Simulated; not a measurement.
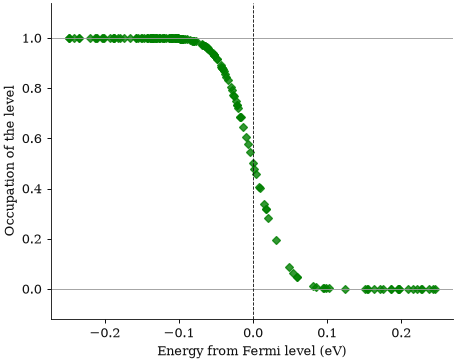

Occupations of the one-electron levels of the k mesh against their energy, from a run on PrS, space group Fm-3m (No. 225), 2 atoms in the cell, with the program.

Q: Name the smearing function and its width.

A: Gaussian smearing with a width of 0.05 eV. The occupations stay between 0 and 1 and die off fast, as an error function; the slope at the Fermi level is 1/(√π × width).

The run behind this (2 atoms in its input) took 22 s of wall time on 2 threads of Arm Neoverse V1, with a peak memory of 0.43 GiB. The host was shared, and the program was a development build.
